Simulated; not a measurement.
Mg₈O₇, 60 atoms, a = 8.55 Å, b = 8.55 Å, c = 8.55 Å, α = 90.01°, β = 90.04°, γ = 90.01°.

Space group Fm-3m (the run itself found P1); a generated structure, not necessarily the stable one.

The calculation used DFT PBE, scalar-relativistic, plane waves, PAW.

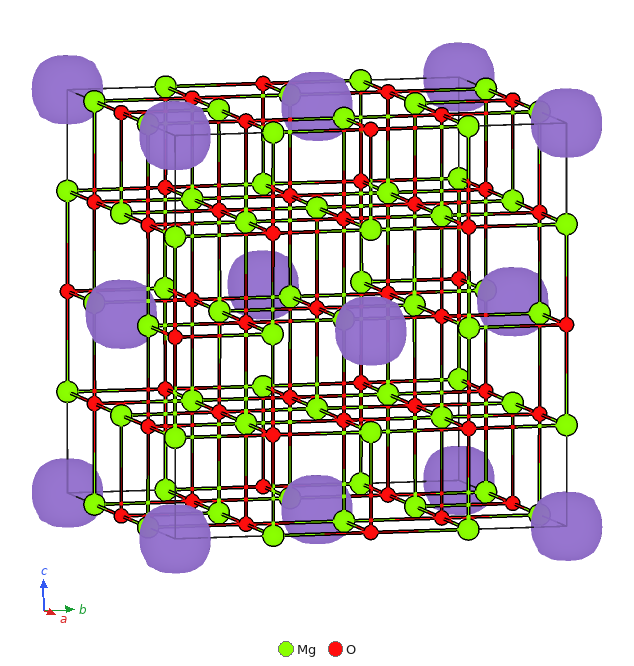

Mg₈O₇. Isosurface of the ELF at 0.9 (purple), seen slightly off an axis. Only the valence region is drawn (cores and ρ < 0.01 e/Å³ removed). Sticks mark near contacts.

Q: What do the ELF domains correspond to?

A: At this value the surface marks out four pockets between the atoms, centred on no nucleus (multi-centre or interstitial), counted in one cell of 60 atoms. Regions shared between cells count once. Along the contacts the grid gives the following. Mg–O (2.13 Å): the ELF peaks at about 0.85 in the valence shell of O, 0.6 Å from its nucleus, and is about 0.35 at the midpoint (a largely ionic contact).

Q: Does the calculation give a band gap?

A: It is gapped, with a Kohn–Sham gap of 2.4 eV on the k-point mesh, an upper bound to the gap of this method.

Time and hardware: the PBE single point behind this (15 atoms in its input) took 19 s (wall time) on 4 threads of Intel Xeon Platinum 8488C (Sapphire Rapids), with a peak memory of 0.88 GiB. The host was shared with other jobs. The program was a development build.
